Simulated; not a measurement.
## Si: single-point calculation

- system: Si (P6₃/mmc, 8 atoms in the cell)
- method: DFT, PBE, plane waves, PAW, no spin polarisation

The structure was made by a generator, so it may or may not be a known phase. Figures and captions count atoms from 1; the log counts them from 0 in places.

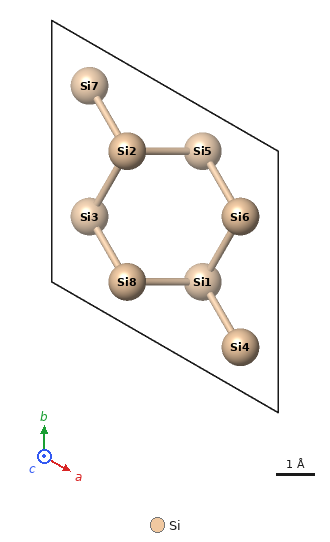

Fig. 1: The structure as given in the input (ball-and-stick view of the cell of the calculation, along the c axis; atoms are numbered from 1 in the order of the input). An atom can appear more than once, as a periodic image. Near neighbours in the periodic cell (some may lie outside the picture): Si has 6 Si at 2.54 Å.

**Input**
```yaml
crystal:
  lattice:
    - [7.0465539486, 0.0, 0.0]
    - [-3.5232769743, 6.1024947286, 0.0]
    - [0.0, 0.0, 3.044805694]
  atoms:
    - { symbol: Si, position: [0.6666666667, 0.3333333333, 0.25] }
    - { symbol: Si, position: [0.3333333333, 0.6666666667, 0.75] }
    - { symbol: Si, position: [0.1666766108, 0.3333328408, 0.25] }
    - { symbol: Si, position: [0.8333437701, 0.1666766108, 0.75] }
    - { symbol: Si, position: [0.6666671592, 0.8333437701, 0.25] }
    - { symbol: Si, position: [0.8333233892, 0.6666671592, 0.75] }
    - { symbol: Si, position: [0.1666562299, 0.8333233892, 0.25] }
    - { symbol: Si, position: [0.3333328408, 0.1666562299, 0.75] }
basis:
  ecutwfc: 420
kpoints:
  mp_grid: { grid: [6, 6, 10] }
hamiltonian:
  xc: pbe
scf:
  occupations: { method: gaussian, width: 0.1 }
  algorithm: density_mixing
output:
  forces: true
  eigenvalues: true
  stress: true
```

Run on 1 thread of Intel Xeon @ 2.50GHz (Skylake/Cascade Lake), 189 GiB of memory available, shared host.

Command:
```bash
dft run input.yaml --threads 1 --pin off --max-ram 2560MiB --backend cpu --events-out ev --progress --plain --runs-dir out
```

**The program's output**
```
Warning: at least one further symmetry operation maps every atom of the structure, as the run holds it, onto an atom to within 2.25e-5 (fractional), and is not used: no operation is sought that the atoms, as the run holds them, miss by more than 2.00e-5, twice crystal.symmetry.tolerance (1.0e-5). The run uses 12 unitary operations. The run imposes no operation that its atoms and lattice do not hold. Figures that only the operations left out would make equal are not made equal, and some can differ by far more than the structure misses those operations by: interpolated phonon frequencies and what the tetrahedron methods give by atom among them (crystal.symmetry.tolerance lists what is known). If the more symmetric structure is meant (of a frozen-density pass: in the run whose state it reads), write the positions to more decimals or symmetrise them. If the atoms are displaced on purpose, the operation is rightly left out
Warning: 48 further operations each map every atom onto an atom to within the bar at which the run's group was sought, crystal.symmetry.tolerance = 1.0e-5 (fractional) or twice it, and were not used: together with those that the run uses (12 unitary) they do not form a group (the best of them misses by 1.09e-5). An atom lies off a symmetric position by an amount comparable with the tolerance. The run imposes no operation that its atoms and lattice do not hold. Figures that only the operations left out would make equal are not made equal, and some can differ by far more than the structure misses those operations by: interpolated phonon frequencies and what the tetrahedron methods give by atom among them (crystal.symmetry.tolerance lists what is known). The run uses more k-points than the symmetric structure would need; if that structure is meant (of a frozen-density pass: in the run whose state it reads), write the positions to more decimals or symmetrise them, or raise the tolerance and check the reported number of operations
Engine: dft, x86_64-unknown-linux-gnu
Pseudopotentials: kind: paw
Pseudopotential: Si, paw, valence charge 4, recommended cutoff 420 eV (normal), Si.paw
Functional definition: PBE
  parameter kappa = 0.804
  parameter beta = 0.06672455060314922
  exchange = pbe_x(kappa = kappa, mu = beta*pi^2/3)
  correlation = pbe_c(beta = beta)
Crystal: 8 atoms, lattice volume = 130.931 Å³
Basis set: ecut = 420 eV, 2561 PW (Γ), exchange–correlation on 96×96×48 points (8 copies of the dense FFT grid, shifted against one another)
Bands: 24, of which v1, the nominal top of the filled ones, is band 16 counted from 1 (15 counted from 0)
Symmetry: 12 space group operations
Space group: P63/m (ITA 176), of the structure as read, at distance tolerance 5.1e-5 Å
k-points: 48 of 360
Non-local potential: Si, projectors of the file, l = 0: 2, l = 1: 2, l = 2: 2
PAW form: soft (Blöchl's): semilocal exchange-correlation on the pseudo side does not see the compensation charge
PAW one-centre angular grid: Si, 110 points (default); XC on 64 Gauss nodes
Initial density: superposition of atomic densities (neutral atoms: chi_scale 0, normalization atom), corrected by the library's trained network
Initial wavefunctions: pseudopotential atomic-orbital guess
Functional: x = pbe(κ = 0.804, μ = 0.2195149727645171), c = pbe(β = 0.06672455060314922)
SCF iter   1: F=—  HF=-5083.283618 eV  |F-HF|=—  |Δ(HF+E_count)|=         —  Δρ=2.34e-3  dr2=4.58e-3  ethr=1.77e-3  ⟨swp⟩=7.0  Hψ=6426  notcnv=0  defer=6
preconditioner: auto → Kerker (q_TF=auto, 2.157 Å⁻¹)  [metal: Δε(μ)=0.056 eV  Ē_g=7.762 eV  σ=0.100 eV  W_gap=0.29  n_scr=20 (ndim 8)  ℏωp=18.4 eV  f_vac=0.000  D(μ)=2.22/eV (n_scr^D=6)]
SCF iter   2: F=—  HF=-5083.286033 eV  |F-HF|=—  |Δ(HF+E_count)|=   2.41e-3  Δρ=1.40e-3  dr2=1.89e-3  ethr=1.43e-5  ⟨swp⟩=2.1  Hψ=1982  notcnv=0  defer=8
SCF iter   3: F=—  HF=-5083.286921 eV  |F-HF|=—  |Δ(HF+E_count)|=   8.88e-4  Δρ=1.77e-4  dr2=5.01e-5  ethr=5.90e-6  ⟨swp⟩=2.9  Hψ=1886  notcnv=0  defer=8
SCF iter   4: F=—  HF=-5083.286904 eV  |F-HF|=—  |Δ(HF+E_count)|=   1.71e-5  Δρ=9.25e-5  dr2=8.13e-6  ethr=1.56e-7  ⟨swp⟩=2.0  Hψ=1764  notcnv=0  defer=8
iter 5 did not close the SCF: its close was put off for the readings that it lacked (scf_convergence_deferred on its scf_iter line)
SCF iter   5: F=-5083.286910 eV  HF=-5083.286910 eV  |F-HF|=3.73e-8  |Δ(HF+E_count)|=   6.27e-6  Δρ=5.97e-6  dr2=2.15e-8  ethr=2.54e-8  ⟨swp⟩=3.0  Hψ=1913  notcnv=0  defer=8
SCF iter   6: F=-5083.286910 eV  HF=-5083.286910 eV  |F-HF|=4.01e-10  |Δ(HF+E_count)|=   4.11e-8  Δρ=7.62e-7  dr2=4.53e-10  ethr=6.71e-11  ⟨swp⟩=5.8  Hψ=4931  notcnv=0
SCF 1 converged in 6 iterations: F = -5083.286910 eV  dr2 = 4.53e-10
  greatest PAW one-centre occupation: 0.663 electrons in one spin orbital (limit 2), on the Si atom at site 1 (counted from 0), in its partial waves of l = 0
SCF converged after 6 iterations
Free energy (F): -5083.286910 eV
Harris-Foulkes:  -5083.286910 eV  (|F-HF|=4.01e-10)
Internal energy: -5083.275801 eV  (E = F + TS)
E sigma→0 (E₀):  -5083.281356 eV
Entropy (-TS):   -0.011109 eV (-1.389 meV/atom)
Fermi energy:    8.773977 eV
--- Per-component energies (eV) ---
  E_band       = 109.510545
  E_kinetic    = 323.865920
  E_local      = -69.261270  (includes V_loc(G=0)·N_el)
  E_nonlocal   = 204.588455
  E_hartree    = 22.503999
  E_xc         = -444.683160
  E_vxc        = -378.136201  (∫ρ·V_xc dr)
  E_paw        = -4098.704329  (= ΣΔE_a)
  E_vpaw       = -16.554448  (= ΣTr[D̂ρ^β])
  E_aug_tail   = 0.000052  (compensation charges beyond the density's cutoff)
  E_ewald      = -1021.585469
  E_smearing   = -0.011109  (= −TS)
  E_closure    = 0.000000  (closes the sum)
  Σ components = -5083.286910   (vs F -5083.286910, Δ=0.00e0)
--- Forces (eV/Å), atoms counted from 1 ---
  atom   1  Si     0.00000000    -0.00000000     0.00000000
  atom   2  Si     0.00000000     0.00000000     0.00000000
  atom   3  Si    -0.00004002     0.00002765     0.00000000
  atom   4  Si    -0.00004396    -0.00002084     0.00000000
  atom   5  Si    -0.00000393    -0.00004849     0.00000000
  atom   6  Si     0.00004002    -0.00002765     0.00000000
  atom   7  Si     0.00004396     0.00002084     0.00000000
  atom   8  Si     0.00000393     0.00004849     0.00000000
  max |Σ_I F_I| component: 3.70e-17 eV/Å
--- Stress (GPa, compression-positive) ---
        0.019221       0.000000       0.000000
       -0.000000       0.019221       0.000000
        0.000000       0.000000      -0.007715
  P = ⅓ Tr σ = 0.0102 GPa (0.102 kbar)
--- Band table (eV; the first three rows and the last of 48) ---
  k-point 0: bands = ["-4.6032", "-1.6781", "-1.6781", "-1.6781", "0.0800", "0.0800", "0.0800", "6.0747", "6.0747", "6.0747", "8.2208", "8.2208", "8.9274", "8.9274", "8.9274", "9.2308", "10.6720", "11.6460", "11.6460", "11.6460", "11.7636", "11.7636", "12.0865", "13.5890"]
  k-point 1: bands = ["-4.4466", "-1.5237", "-1.5237", "-1.5237", "0.2325", "0.2325", "0.2325", "6.2188", "6.2188", "6.2188", "7.5126", "8.3615", "8.3615", "9.0741", "9.0742", "9.0742", "10.1421", "10.1421", "10.1421", "10.8452", "11.9021", "11.9021", "11.9182", "11.9182"]
  k-point 2: bands = ["-3.9775", "-1.0614", "-1.0614", "-1.0614", "0.6893", "0.6893", "0.6893", "5.1247", "6.6508", "6.6508", "6.6508", "7.8472", "7.8472", "7.8472", "8.7826", "8.7826", "9.5524", "9.5524", "9.5524", "9.5889", "9.5889", "9.5889", "11.2858", "12.3042"]
  k-point 47: bands = ["0.4553", "0.4553", "0.4553", "0.4553", "0.4553", "0.4553", "3.2502", "3.2502", "3.5112", "3.5112", "6.6873", "6.6873", "7.0256", "7.0256", "7.0256", "7.0256", "7.0256", "7.0256", "9.1567", "9.1567", "9.1567", "9.1567", "9.1568", "9.1568"]
```

**Key numbers**

| quantity | value |
| --- | --- |
| outcome | converged |
| space group (tolerance 0.01 Å) | P6₃/mmc (194) |
| electrons treated | 32 |
| free energy | −5083.2869 eV |
| Fermi energy | 8.774 eV |
| gap on the k-point mesh | none (metallic) |
| pressure | 0.01 GPa |
| largest force (length of the vector) | under 0.001 eV/Å |
| wall time | 17 s |
| peak memory | 0.43 GiB |

**Remarks**

Settings chosen away from the usual ones: scf.algorithm set to density_mixing.
